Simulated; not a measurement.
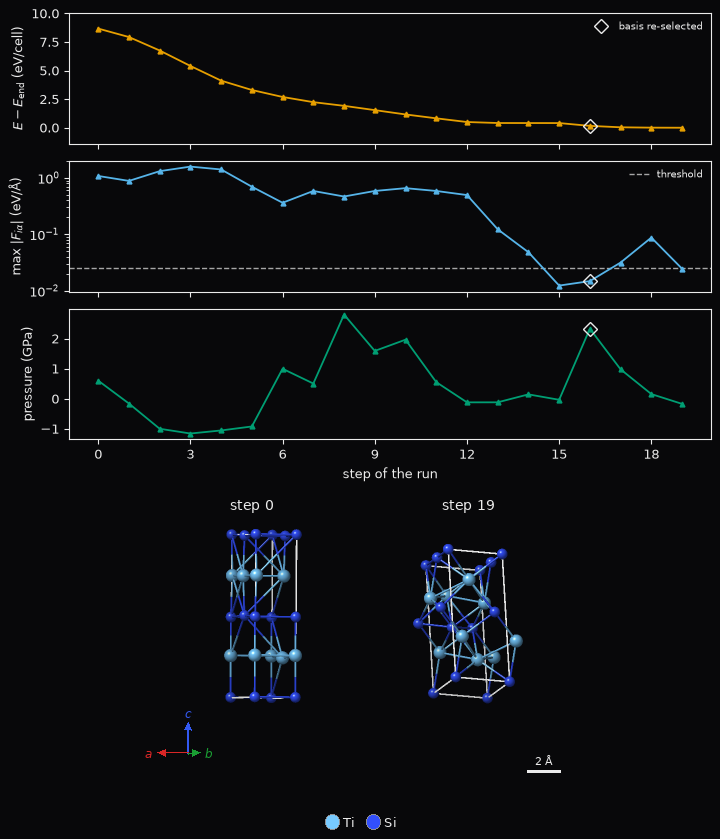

First and last geometry of a relaxation of solid TiSi (a generated structure, set up in P1) (coarse preliminary run), with the history of the run. A ball-and-stick model of the cell of the calculation, seen from a free direction.

Method: DFT PBE, scalar-relativistic, plane waves, PAW. Settings: plane-wave cutoff 420 eV; k-point mesh 8 × 4 × 2; occupations gaussian; smearing width 0.2 eV; no spin polarisation; cell and atoms relaxed; force threshold 0.025 eV/Å; at most 60 steps.

What do the curves and the structures tell?

The run was cut off at its time limit before the relaxation converged, so the last structure is only a point on the way. The largest move relative to the cell is that of a Ti atom, 1.33 Å roughly along [−3 −1 0]. By element the largest moves are Ti 1.33 Å, Si 1.02 Å. The drawn cell changes as follows: a 2.620 → 3.506 Å (+33.9 %), b 5.252 → 4.981 Å (−5.2 %), c 10.157 → 8.316 Å (−18.1 %), α 88.7° → 63.7°, β 89.5° → 78.0°, γ 92.0° → 90.1°; the volume changes by −9.3 %. Near-neighbour distances that change, for instance: Ti–Ti 6.111 → 3.044 Å, Si–Ti 4.348 → 2.654 Å, Si–Ti 4.321 → 2.653 Å, Si–Si 2.623 → 3.874 Å. New near contacts form, among them: Si–Ti (3.53 → 2.65 Å), Si–Ti (3.55 → 2.54 Å), Si–Ti (3.57 → 2.65 Å), Si–Ti (3.60 → 2.57 Å). Bond angles that change, for instance: Ti–Si–Ti 178.3° → 88.7°, Si–Ti–Si 177.1° → 89.6°, Ti–Si–Ti 174.6° → 88.7°. The space group (tolerance 0.01 Å) goes from P1 (No. 1) to P-1 (No. 2). Over 18 accepted moves (19 points after the start) the energy falls by 8.679 eV per cell of the calculation. Largest force component: 1.1 eV/Å at the start, 0.025 eV/Å at the end. The pressure goes from 0.60 to −0.17 GPa. At 1 point the geometry stayed and the basis and grid were re-selected for the new cell (energy shift of 0.246 eV per cell of the calculation at most each time).

The PBE cell relaxation behind this (8 atoms in its input) was stopped at its time limit after 9.7 min of wall time on one thread of AMD EPYC (Zen 3), with a peak memory of 0.47 GiB. The command was `dft run input.yaml --threads 1 --pin off --max-ram 2560MiB --backend cpu --events-out ev --progress --plain --runs-dir out`. The host was shared with other jobs. The program was a development build.
